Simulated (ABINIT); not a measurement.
## Geometry relaxation of VAs (part 3 of 3)

Continued. System: VAs (2 atoms in the cell). Method: Kohn-Sham DFT of a periodic cell, LDA, DFT+U, JTH PAW LDA v2.0 sp, spin-polarised (ABINIT 10.8.3); cutoff 408.17 eV, 7×7×7 k-mesh, fermi-dirac of 0.05 eV, collinear spins. The structure was built on a prototype by a generator; it need not be a known phase.

Geometry of the input (Å; fractional positions):
```
3.0681  0.0000  0.0000
0.0000  3.0681  0.0000
0.0000  0.0000  3.0681
V  0.0000  0.0000  0.0000
As 0.5000  0.5000  0.5000
```

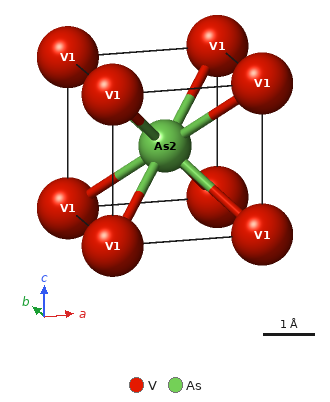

Fig. 1: The geometry at step 2 of the log (ball-and-stick view of the cell of the calculation, seen slightly off an axis; atoms are numbered from 1 in the order of the input).

Log, continued
```
 Occupation matrix for spin  1
     0.56468    0.00000    0.00000    0.00000    0.00000
     0.00000    0.56468    0.00000    0.00000    0.00000
     0.00000    0.00000    0.38198    0.00000    0.00000
     0.00000    0.00000    0.00000    0.56468    0.00000
     0.00000    0.00000    0.00000    0.00000    0.38198

 Occupation matrix for spin  2
     0.10101    0.00000    0.00000    0.00000    0.00000
     0.00000    0.10101    0.00000    0.00000    0.00000
     0.00000    0.00000    0.06070    0.00000    0.00000
     0.00000    0.00000    0.00000    0.10101    0.00000
     0.00000    0.00000    0.00000    0.00000    0.06070

---OUTPUT-----------------------------------------------------------------------

 Cartesian coordinates (xcart) [bohr]
  0.00000000000000E+00  0.00000000000000E+00  0.00000000000000E+00
  2.93494369238733E+00  2.93494369238733E+00  2.93494369238733E+00
 Reduced coordinates (xred)
  0.00000000000000E+00  0.00000000000000E+00  0.00000000000000E+00
  5.00000000000000E-01  5.00000000000000E-01  5.00000000000000E-01
 Cartesian forces (fcart) [Ha/bohr]; max,rms= 0.00000E+00 0.00000E+00 (free atoms)
 -0.00000000000000E+00 -0.00000000000000E+00 -0.00000000000000E+00
 -0.00000000000000E+00 -0.00000000000000E+00 -0.00000000000000E+00
 Gradient of E wrt nuclear positions in reduced coordinates (gred)
  0.00000000000000E+00  0.00000000000000E+00  0.00000000000000E+00
  0.00000000000000E+00  0.00000000000000E+00  0.00000000000000E+00
 Scale of Primitive Cell (acell) [bohr]
  5.86988738477466E+00  5.86988738477466E+00  5.86988738477467E+00
 Real space primitive translations (rprimd) [bohr]
  5.86988738477466E+00  0.00000000000000E+00  0.00000000000000E+00
  0.00000000000000E+00  5.86988738477466E+00  0.00000000000000E+00
  0.00000000000000E+00  0.00000000000000E+00  5.86988738477467E+00
 Unitary Cell Volume (ucvol) [Bohr^3]=  2.02250362108658E+02
 Angles (23,13,12)= [degrees]
  9.00000000000000E+01  9.00000000000000E+01  9.00000000000000E+01
 Lengths [Bohr]
  5.86988738477466E+00  5.86988738477466E+00  5.86988738477467E+00
 Stress tensor in cartesian coordinates (strten) [Ha/bohr^3]
 -4.60698898863132E-07  0.00000000000000E+00  0.00000000000000E+00
  0.00000000000000E+00 -4.60698898835377E-07  0.00000000000000E+00
  0.00000000000000E+00  0.00000000000000E+00 -4.60698898877010E-07
 Total energy (etotal) [Ha]= -7.85624884803022E+01

 Difference of energy with previous step (new-old):
           Absolute (Ha)=-2.09981E-04
           Relative     =-2.67279E-06

--- Iteration: ( 4/50) Internal Cycle: (1/1)
--------------------------------------------------------------------------------

---SELF-CONSISTENT-FIELD CONVERGENCE--------------------------------------------

--- !BeginCycle
iteration_state: {dtset: 1, itime: 4, icycle: 1, }
solver: {iscf: 17, nstep: 80, nline: 4, wfoptalg: 10, }
tolerances: {tolvrs: 1.00E-10, }
...

     iter   Etot(hartree)      deltaE(h)  residm     nres2   difmagsph maxmagsph
 ETOT  1  -78.562488978347    -7.856E+01 3.459E-08 2.202E-04 2.030E+00 2.030E+00
 ETOT  2  -78.562489679732    -7.014E-07 2.616E-08 6.241E-04 3.956E-03 2.034E+00
 ETOT  3  -78.562488467258     1.212E-06 2.296E-07 9.451E-06 2.051E-03 2.032E+00
 ETOT  4  -78.562488485188    -1.793E-08 1.073E-08 3.333E-07 1.660E-04 2.032E+00
 ETOT  5  -78.562488485710    -5.217E-10 1.356E-09 5.990E-07 6.145E-05 2.032E+00
 ETOT  6  -78.562488485247     4.626E-10 1.095E-09 1.623E-08 9.889E-06 2.032E+00
 ETOT  7  -78.562488485236     1.097E-11 7.097E-10 1.644E-08 2.458E-05 2.032E+00
 ETOT  8  -78.562488485204     3.219E-11 3.348E-10 2.934E-10 1.289E-05 2.032E+00
 ETOT  9  -78.562488485205    -1.251E-12 6.767E-10 3.185E-11 8.847E-07 2.032E+00

 At SCF step    9       nres2   =  3.18E-11 < tolvrs=  1.00E-10 =>converged.

 Cartesian components of stress tensor (hartree/bohr^3)
  sigma(1 1)= -2.07711753E-08  sigma(3 2)=  0.00000000E+00
  sigma(2 2)= -2.07711753E-08  sigma(3 1)=  0.00000000E+00
  sigma(3 3)= -2.07711753E-08  sigma(2 1)=  0.00000000E+00

--- !ResultsGS
iteration_state: {dtset: 1, itime: 4, icycle: 1, }
comment   : Summary of ground state results
lattice_vectors:
- [  5.8700841,   0.0000000,   0.0000000, ]
- [  0.0000000,   5.8700841,   0.0000000, ]
- [  0.0000000,   0.0000000,   5.8700841, ]
lattice_lengths: [   5.87008,    5.87008,    5.87008, ]
lattice_angles: [ 90.000,  90.000,  90.000, ] # degrees, (23, 13, 12)
lattice_volume:   2.0227070E+02
convergence: {deltae: -1.251E-12, res2:  3.185E-11, residm:  6.767E-10, diffor: null, }
etotal    :  -7.85624885E+01
entropy   :   0.00000000E+00
fermie    :   2.26259146E-01
cartesian_stress_tensor: # hartree/bohr^3
- [ -2.07711753E-08,   0.00000000E+00,   0.00000000E+00, ]
- [  0.00000000E+00,  -2.07711753E-08,   0.00000000E+00, ]
- [  0.00000000E+00,   0.00000000E+00,  -2.07711753E-08, ]
pressure_GPa:   6.1111E-04
xred      :
- [  0.0000E+00,   0.0000E+00,   0.0000E+00,  V]
- [  5.0000E-01,   5.0000E-01,   5.0000E-01, As]
cartesian_forces: # hartree/bohr
- [ -0.00000000E+00,  -0.00000000E+00,  -0.00000000E+00, ]
- [ -0.00000000E+00,  -0.00000000E+00,  -0.00000000E+00, ]
force_length_stats: {min:   0.00000000E+00, max:   0.00000000E+00, mean:   0.00000000E+00, }
...

 Integrated electronic and magnetization densities in atomic spheres:
 ------------------------------------------------------------------------------------------------------------
 Radius=ratsph(iatom), smearing ratsm=  0.0000. Diff(up-dn)=approximate z local magnetic moment.
    Atom    Radius    up_density   dn_density  Total(up+dn)  Diff(up-dn)
    1  V   2.21063     6.590379     4.558245     11.148624     2.032134
    2 As   2.10392     1.334722     1.445266      2.779988    -0.110544
 ------------------------------------------------------------------------------------------------------------
  Sum:                 7.925101     6.003511     13.928612     1.921591
 Total magnetization (from the atomic spheres):                1.921591
 Total magnetization (exact up - dn):                          2.230968

 ---------- DFT+U DATA ---------------------------------------------------

 ====== For Atom     1, occupations for correlated orbitals. lpawu =   2

 Atom   1. Occ. for lpawu and for spin  1 =   2.45804
 Atom   1. Occ. for lpawu and for spin  2 =   0.42435
 => On atom   1,  local Mag. for lpawu is       -2.033681

 == Occupation matrix for correlated orbitals:

 Occupation matrix for spin  1
     0.56469    0.00000    0.00000    0.00000    0.00000
     0.00000    0.56469    0.00000    0.00000    0.00000
     0.00000    0.00000    0.38199    0.00000    0.00000
     0.00000    0.00000    0.00000    0.56469    0.00000
     0.00000    0.00000    0.00000    0.00000    0.38199

 Occupation matrix for spin  2
     0.10100    0.00000    0.00000    0.00000    0.00000
     0.00000    0.10100    0.00000    0.00000    0.00000
     0.00000    0.00000    0.06068    0.00000    0.00000
     0.00000    0.00000    0.00000    0.10100    0.00000
     0.00000    0.00000    0.00000    0.00000    0.06068

---OUTPUT-----------------------------------------------------------------------

 Cartesian coordinates (xcart) [bohr]
  0.00000000000000E+00  0.00000000000000E+00  0.00000000000000E+00
  2.93504205832589E+00  2.93504205832589E+00  2.93504205832589E+00
 Reduced coordinates (xred)
  0.00000000000000E+00  0.00000000000000E+00  0.00000000000000E+00
  5.00000000000000E-01  5.00000000000000E-01  5.00000000000000E-01
 Cartesian forces (fcart) [Ha/bohr]; max,rms= 0.00000E+00 0.00000E+00 (free atoms)
 -0.00000000000000E+00 -0.00000000000000E+00 -0.00000000000000E+00
 -0.00000000000000E+00 -0.00000000000000E+00 -0.00000000000000E+00
 Gradient of E wrt nuclear positions in reduced coordinates (gred)
  0.00000000000000E+00  0.00000000000000E+00  0.00000000000000E+00
  0.00000000000000E+00  0.00000000000000E+00  0.00000000000000E+00
 Scale of Primitive Cell (acell) [bohr]
  5.87008411665177E+00  5.87008411665177E+00  5.87008411665178E+00
 Real space primitive translations (rprimd) [bohr]
  5.87008411665177E+00  0.00000000000000E+00  0.00000000000000E+00
  0.00000000000000E+00  5.87008411665177E+00  0.00000000000000E+00
  0.00000000000000E+00  0.00000000000000E+00  5.87008411665178E+00
 Unitary Cell Volume (ucvol) [Bohr^3]=  2.02270698321778E+02
 Angles (23,13,12)= [degrees]
  9.00000000000000E+01  9.00000000000000E+01  9.00000000000000E+01
 Lengths [Bohr]
  5.87008411665177E+00  5.87008411665177E+00  5.87008411665178E+00
 Stress tensor in cartesian coordinates (strten) [Ha/bohr^3]
 -2.07711752693573E-08  0.00000000000000E+00  0.00000000000000E+00
  0.00000000000000E+00 -2.07711752658879E-08  0.00000000000000E+00
  0.00000000000000E+00  0.00000000000000E+00 -2.07711752658879E-08
 Total energy (etotal) [Ha]= -7.85624884852051E+01

 Difference of energy with previous step (new-old):
           Absolute (Ha)=-4.90280E-09
           Relative     =-6.24064E-11

 At Broyd/MD step   4, gradients are converged :
  max grad (force/stress) = 2.0771E-06 < tolmxf= 2.0000E-05 ha/bohr (free atoms)

================================================================================

 ----iterations are completed or convergence reached----

 Mean square residual over all n,k,spin=   12.423E-13; max=  67.668E-11
 reduced coordinates (array xred) for    2 atoms
       0.000000000000      0.000000000000      0.000000000000
       0.500000000000      0.500000000000      0.500000000000
 rms dE/dt=  0.0000E+00; max dE/dt=  0.0000E+00; dE/dt below (all hartree)
    1       0.000000000000      0.000000000000      0.000000000000
    2       0.000000000000      0.000000000000      0.000000000000

 cartesian coordinates (angstrom) at end:
    1      0.00000000000000     0.00000000000000     0.00000000000000
    2      1.55315736925421     1.55315736925421     1.55315736925421

 cartesian forces (hartree/bohr) at end:
    1     -0.00000000000000    -0.00000000000000    -0.00000000000000
    2     -0.00000000000000    -0.00000000000000    -0.00000000000000
 frms,max,avg= 0.0000000E+00 0.0000000E+00   0.000E+00  0.000E+00  0.000E+00 h/b

 cartesian forces (eV/Angstrom) at end:
    1     -0.00000000000000    -0.00000000000000    -0.00000000000000
    2     -0.00000000000000    -0.00000000000000    -0.00000000000000
 frms,max,avg= 0.0000000E+00 0.0000000E+00   0.000E+00  0.000E+00  0.000E+00 e/A
 length scales=  5.870084116652  5.870084116652  5.870084116652 bohr
              =  3.106314738508  3.106314738508  3.106314738508 angstroms
 Fermi (or HOMO) energy (hartree) =   0.22626   Average Vxc (hartree)=  -0.44922
 Magnetization (Bohr magneton)=  2.23096895E+00
 Total spin up =  1.01154845E+01   Total spin down =  7.88451552E+00
 Eigenvalues (hartree) for nkpt=  20  k points, SPIN UP:
 kpt#   1, nband= 14, wtk=  0.00292, kpt=  0.0000  0.0000  0.0000 (reduced coord)
  -2.11675   -1.16689   -1.16689   -1.16689   -0.29931    0.13830    0.13830    0.21550
   0.21550    0.21550    0.24311    0.24311    0.24311    0.42896
      occupation numbers for kpt#   1
   1.00000    1.00000    1.00000    1.00000    1.00000    1.00000    1.00000    0.99715
   0.99715    0.99715    0.00010    0.00010    0.00010    0.00000
 prteigrs : prtvol=0 or 1, do not print more k-points.

 Eigenvalues (hartree) for nkpt=  20  k points, SPIN DOWN:
 kpt#   1, nband= 14, wtk=  0.00292, kpt=  0.0000  0.0000  0.0000 (reduced coord)
  -2.11675   -1.16689   -1.16689   -1.16689   -0.29931    0.20084    0.20084    0.24311
   0.24311    0.24311    0.33257    0.33257    0.33257    0.42896
      occupation numbers for kpt#   1
   1.00000    1.00000    1.00000    1.00000    1.00000    1.00000    1.00000    0.00010
   0.00010    0.00010    0.00000    0.00000    0.00000    0.00000
 prteigrs : prtvol=0 or 1, do not print more k-points.

--- !EnergyTerms
iteration_state     : {dtset: 1, itime: 4, icycle: 1, }
comment             : Components of total free energy in Hartree
kinetic             :  1.21825231412368E+01
hartree             :  1.86745305318936E+01
xc                  : -1.01651116198719E+01
Ewald energy        : -5.57647364256429E+01
psp_core            :  5.14750219434341E+00
local_psp           : -5.51574766304617E+01
PAW spherical_terms :  6.52066556858546E+00
internal            : -7.85621032399173E+01
'-kT*entropy'       : -3.86238744355501E-04
total_energy        : -7.85624894786616E+01
total_energy_eV     : -2.13779424564968E+03
...

--- !EnergyTermsDC
iteration_state     : {dtset: 1, itime: 4, icycle: 1, }
comment             : '"Double-counting" decomposition of free energy'
band_energy         : -1.06915817187532E+01
Ewald energy        : -5.57647364256429E+01
psp_core            :  5.14750219434341E+00
xc_dc               : -2.12906997279999E+01
PAW spherical_terms :  4.03741343159185E+00
internal            : -7.85621022464607E+01
'-kT*entropy'       : -3.86238744355501E-04
total_energy_dc     : -7.85624884852051E+01
total_energy_dc_eV  : -2.13779421861635E+03
...

--- !EnergyTermsWithPAWCore
iteration_state     : {dtset: 1, itime: 4, icycle: 1, }
comment             : 'Components of total free energy, including PAW core contributions'
Total energy        : -3.20524240825820E+03
Total energy DC     : -3.20524240726474E+03
Total energy (eV)   : -8.72190891831122E+04
Total energy DC (eV): -8.72190891560789E+04
...

 Cartesian components of stress tensor (hartree/bohr^3)
  sigma(1 1)= -2.07711753E-08  sigma(3 2)=  0.00000000E+00
  sigma(2 2)= -2.07711753E-08  sigma(3 1)=  0.00000000E+00
  sigma(3 3)= -2.07711753E-08  sigma(2 1)=  0.00000000E+00

-Cartesian components of stress tensor (GPa)         [Pressure=  6.1111E-04 GPa]
- sigma(1 1)= -6.11109075E-04  sigma(3 2)=  0.00000000E+00
- sigma(2 2)= -6.11109075E-04  sigma(3 1)=  0.00000000E+00
- sigma(3 3)= -6.11109075E-04  sigma(2 1)=  0.00000000E+00

== END DATASET(S) ==============================================================
================================================================================

 -outvars: echo values of variables after computation  --------
            acell      5.8700841167E+00  5.8700841167E+00  5.8700841167E+00 Bohr
           etotal     -7.8562488485E+01
            fcart     -0.0000000000E+00 -0.0000000000E+00 -0.0000000000E+00
                      -0.0000000000E+00 -0.0000000000E+00 -0.0000000000E+00
           strten     -2.0771175269E-08 -2.0771175266E-08 -2.0771175266E-08
                       0.0000000000E+00  0.0000000000E+00  0.0000000000E+00
           xangst      0.0000000000E+00  0.0000000000E+00  0.0000000000E+00
                       1.5531573693E+00  1.5531573693E+00  1.5531573693E+00
             xred      0.0000000000E+00  0.0000000000E+00  0.0000000000E+00
                       5.0000000000E-01  5.0000000000E-01  5.0000000000E-01
 Calculation completed.
```

Trajectory as extended XYZ (Å, eV, eV/Å), 4 frames, from step=0 to step=3
```
2
Lattice="3.0681 0.0000 0.0000 0.0000 3.0681 0.0000 0.0000 0.0000 3.0681" Properties=species:S:1:pos:R:3:forces:R:3 step=0 energy=-2137.77689
V     0.0000    0.0000    0.0000    0.0000   0.0000   0.0000
As    1.5341    1.5341    1.5341    0.0000   0.0000   0.0000
2
Lattice="3.0843 0.0000 0.0000 0.0000 3.0843 0.0000 0.0000 0.0000 3.0843" Properties=species:S:1:pos:R:3:forces:R:3 step=1 energy=-2137.78850
V     0.0000    0.0000    0.0000    0.0000   0.0000   0.0000
As    1.5421    1.5421    1.5421    0.0000   0.0000   0.0000
2
Lattice="3.1062 0.0000 0.0000 0.0000 3.1062 0.0000 0.0000 0.0000 3.1062" Properties=species:S:1:pos:R:3:forces:R:3 step=2 energy=-2137.79422
V     0.0000    0.0000    0.0000    0.0000   0.0000   0.0000
As    1.5531    1.5531    1.5531    0.0000   0.0000   0.0000
2
Lattice="3.1063 0.0000 0.0000 0.0000 3.1063 0.0000 0.0000 0.0000 3.1063" Properties=species:S:1:pos:R:3:forces:R:3 step=3 energy=-2137.79422
V     0.0000    0.0000    0.0000    0.0000   0.0000   0.0000
As    1.5532    1.5532    1.5532    0.0000   0.0000   0.0000
```

Key numbers

| quantity | value |
| --- | --- |
| outcome | converged |
| space group (tolerance 0.01 Å) | Pm-3m (221) |
| electrons treated | 18 |
| free energy | −2137.7942 eV |
| Fermi energy | 6.157 eV |
| gap on the k-point mesh | none (metallic) |
| net moment of the cell | 2.23 μB |
| pressure | 0.00 GPa |
| final volume | 29.97 Å³ |
| largest force (length of the vector) at the end | under 0.001 eV/Å |
| final cell | a = 3.106 Å, b = 3.106 Å, c = 3.106 Å, α = 90.00°, β = 90.00°, γ = 90.00° |
| hardware | 1 thread of Arm Neoverse V2, 24 GiB of memory available, shared host |
